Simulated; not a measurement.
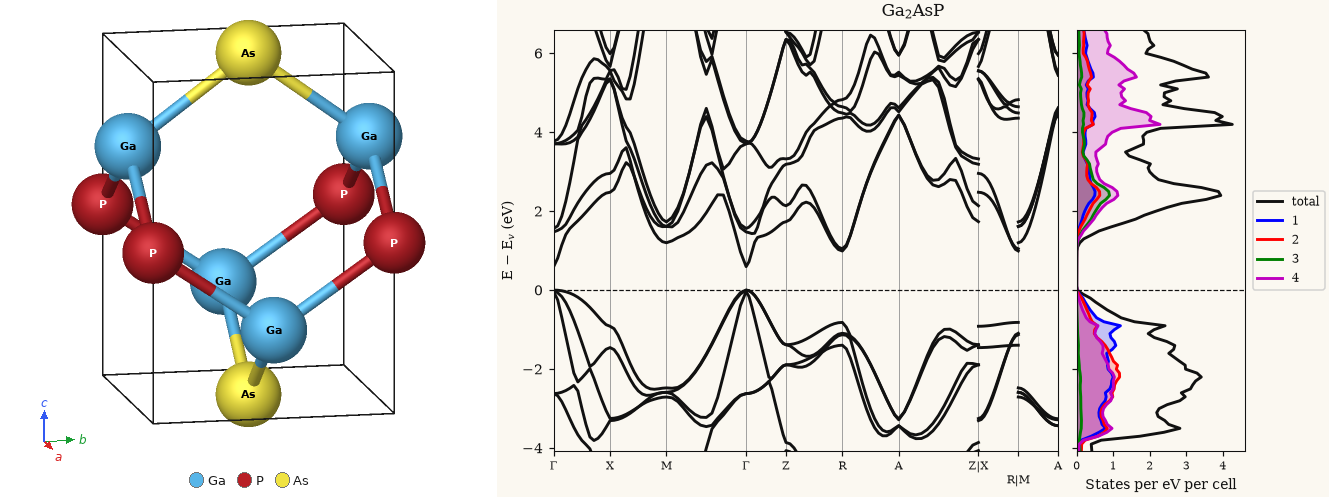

Band structure and density of states, beside the structure. Energies are counted from the top of the valence band. The partial curves are projected on Löwdin-orthogonalised atomic shells.

Calculation on Ga₂AsP, space group P-4m2 (No. 115), 4 atoms in the cell.

Computed with an electronic-structure code: DFT LDA, scalar-relativistic, plane waves, PAW, no spin polarisation, 8×8×6 k mesh, 420 eV cutoff.

### Assign each number in the legend. The candidates: As 4p, Ga 4p, Ga 4s, P 3p.

1 is As 4p; 2 is P 3p; 3 is Ga 4s; 4 is Ga 4p.

### What does the band structure say about the gap?

A semiconductor. The gap along this path is 0.59 eV and direct: both edges lie at Γ.

The structure is an invented one, so it need not be a known or stable phase.

Time and hardware: the LDA single point behind this (4 atoms in its input) needed 2.2 min (wall time) on one thread of AMD EPYC 7R43 (Zen 3), with a peak memory of 0.56 GiB. The host was shared with other jobs. The program was a development build.
